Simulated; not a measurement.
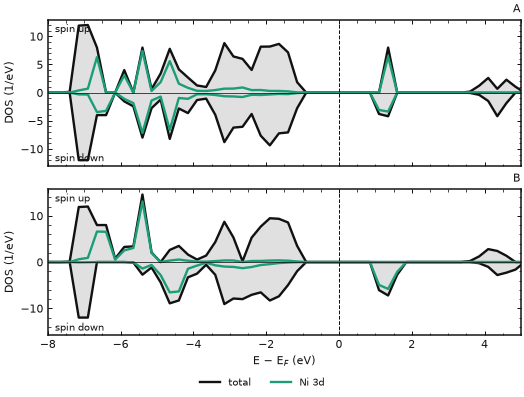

Spin-resolved densities of states of CsNiCl₃, space group P1 (No. 1), 10 atoms in the cell, a cell with substituted atoms, in two magnetic states on the same cell (spin down negative; each from its own Fermi level). Level of theory: DFT with PBE, PAW plane waves, Ueff = 4.65 eV on Ni d, spin-polarised, 3×3×3 k mesh.

Which panel is which state: ferromagnetic and antiferromagnetic?

A is antiferromagnetic (net moment 0.0 μB, local moments 3.9 μB in all, gap 2.29 eV); B is ferromagnetic (net moment 4.0 μB, local moments 4.1 μB in all, gap 2.17 eV). Unequal spin channels mark a net moment; equal ones mean that moments cancel or are absent.

Which of these states is lowest in energy?

The two lowest lie within 1 meV an atom, the antiferromagnetic one lower, which is too close to call at this level.

The structure was built from a prototype or by substitution, so it need not be a known phase. The atoms aren't at rest in this cell (largest force 2.1 eV/Å), so the relaxed material can differ.

Run times: two timed runs behind this (inputs of 10 atoms) took 68 s of wall time each, on 2 threads (processor not recorded). The program was a development build.
